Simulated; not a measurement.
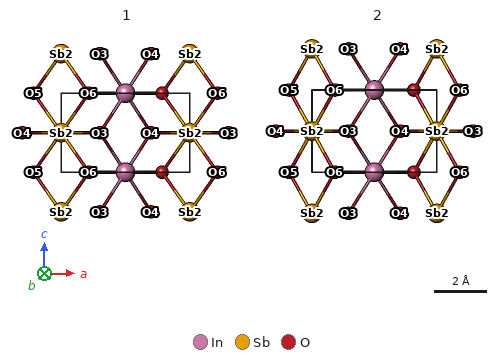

Two geometries of crystalline InSbO$_{4}$ (a generated structure, set up in Cmmm) (coarse preliminary run), drawn at one scale. One is the start of a relaxation, the other its converged end. A ball-and-stick model of the cell of the calculation, seen along the b axis.

Computed with DFT PBE, scalar-relativistic, plane waves, PAW. Settings: plane-wave cutoff 420 eV; k-point mesh 4 × 4 × 6; occupations gaussian; smearing width 0.1 eV; no spin polarisation; cell and atoms relaxed; force threshold 0.04 eV/Å; at most 70 steps.

### Which of the two is the end point?

Structure 2 is the relaxed one. The largest moves relative to the cell, 0.23 Å, are those of O atoms. In and Sb stay in place. The drawn cell changes as follows: a = b 5.047 → 4.893 Å (−3.1 %), c 3.102 → 3.224 Å (+4.0 %), γ 92.6° → 92.9°; the volume changes by −2.3 %. Near-neighbour distances that change, for instance: In–O 2.079 → 2.254 Å, O–Sb 2.208 → 2.067 Å, O–Sb 2.103 → 1.974 Å, In–O 2.077 → 2.133 Å. Among the angles between lasting bonds that change: O–Sb–O 89.2° → 102.5°, Sb–O–Sb 89.2° → 102.5°, O–Sb–O 90.8° → 77.5°. The space group stays Cmmm (No. 65). The energy falls by 1.627 eV per cell of the calculation in 4 accepted moves (5 points after the start). Largest force component: 4.7 eV/Å at the start, 0.034 eV/Å at the end. The pressure goes from −1.68 to −0.21 GPa. At 1 point the geometry stayed and the basis and grid were re-selected for the new cell (energy shift of 0.8 meV per cell of the calculation at most each time). The run took 30 s on 1 thread of Arm Neoverse V1 (shared host), peak memory 0.39 GiB.
